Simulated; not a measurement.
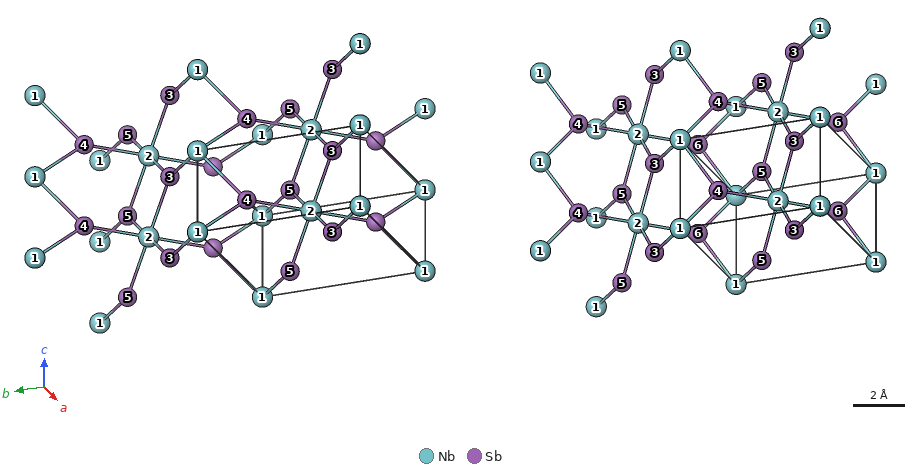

Two geometries of solid NbSb₂ (built on the rutile_136 type) (coarse preliminary run), drawn at one scale. One is the start of a relaxation, the other its converged end. A ball-and-stick model of the cell of the calculation, repeated 1 × 2 × 2 with one cell outlined, seen from a free direction.

Method: DFT PBE, scalar-relativistic, plane waves, PAW. Set-up: plane-wave cutoff 420 eV; k-point mesh 4 × 4 × 4; occupations gaussian; smearing width 0.1 eV; no spin polarisation; cell and atoms relaxed; force threshold 0.04 eV/Å; at most 70 steps.

Which of the two is the end point?

The left one is the relaxed one. Case: rutile type (P4_2/mnm, No. 136). Over 7 accepted moves (9 points after the start) the energy falls by 4.479 eV per cell of the calculation. Largest force component: 2 eV/Å at the start, 0.0099 eV/Å at the end. The pressure goes from 30.68 to −0.11 GPa. The SCF was repeated twice at an unchanged geometry on a basis and grid sized afresh for the cell, which shifted the energy by 62.9 meV per cell of the calculation at most. The largest moves relative to the cell, 0.22 Å, are those of Sb3, Sb4, Sb5 and Sb6. Sb5 goes along [1 1 0]. Nb stays in place. The volume changes by +23.6 %, with a = b 5.981 → 6.955 Å (+16.3 %), c 3.852 → 3.520 Å (−8.6 %). Near-neighbour distances that change, for instance: Nb1–Sb4 2.530 → 2.764 Å, Nb1–Sb3 2.588 → 2.787 Å. Among the angles between lasting bonds that change: Nb2–Sb3–Nb2 99.1° → 79.1°, Sb4–Nb1–Sb6 80.9° → 100.9°, Sb4–Nb1–Sb4 99.1° → 79.1°. The space group stays P4_2/mnm (No. 136).

Limits of the set-up: the k-point mesh is coarse for a cell with partly filled bands.

The PBE cell relaxation behind this (6 atoms in its input) needed 88 s (wall time) on one thread of Intel Xeon Platinum 8488C (Sapphire Rapids), with a peak memory of 0.52 GiB. Launch command: `dft run input.yaml --threads 1 --pin off --max-ram 2560MiB --backend cpu --events-out ev --progress --plain --runs-dir out`. The host was shared with other jobs. The program was a development build.
